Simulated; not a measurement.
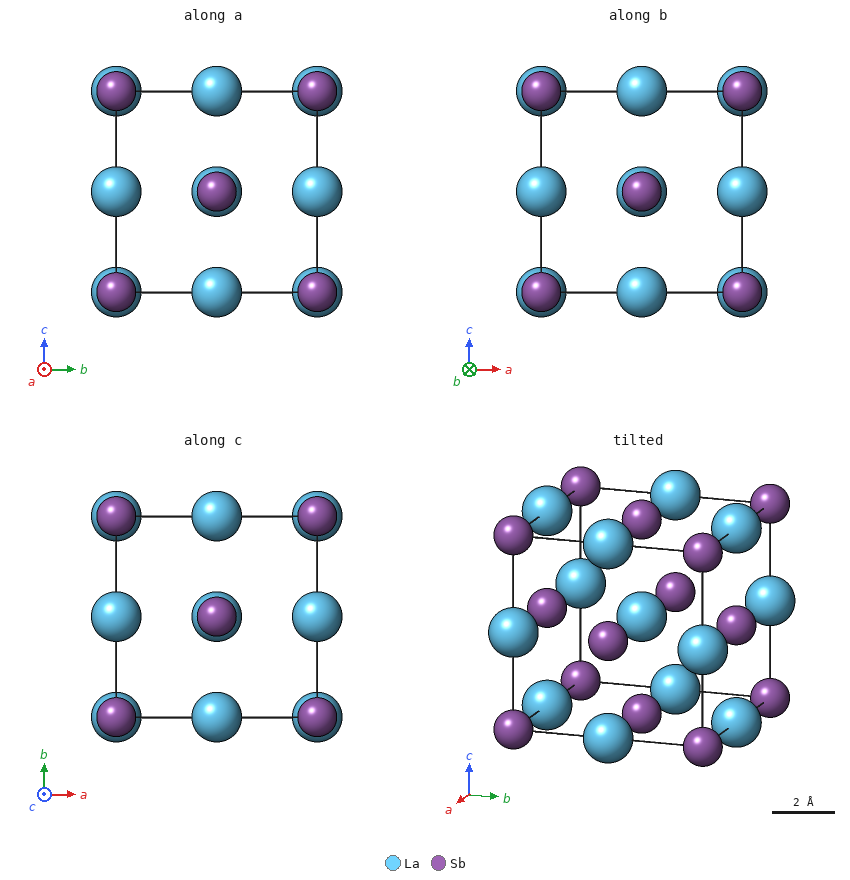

This spheres-only model is shown along the a axis, along the b axis, along the c axis and slightly off an axis. The frame is the conventional unit cell; atoms at its boundary are shown with their periodic copies.

Lattice parameters: a = 6.551 Å, b = 6.551 Å, c = 6.551 Å, α = 90.00°, β = 90.00°, γ = 90.00°. Put a along x and b in the xy plane.

Reconstruct the structure as a POSCAR file.

Answer.
```
La Sb
1.0
     6.551    0.000    0.000
     0.000    6.551    0.000
     0.000    0.000    6.551
La Sb
4 4
Direct
  0.5000 0.0000 0.0000
  0.5000 0.5000 0.5000
  0.0000 0.0000 0.5000
  0.0000 0.5000 0.0000
  0.0000 0.0000 0.0000
  0.0000 0.5000 0.5000
  0.5000 0.0000 0.5000
  0.5000 0.5000 0.0000
```

The structure comes from a structure type filled with these elements by a generator (whether the compound takes this form wasn't checked). A relaxation with the program, DFT PBE, scalar-relativistic, plane waves, PAW gave the geometry drawn.

Timing: the PBE cell relaxation behind this (2 atoms in its input) took 4.5 s on 4 threads of Intel Xeon Platinum 8488C (Sapphire Rapids), with a peak memory of 0.5 GiB. The host was shared, and the program was a development build.
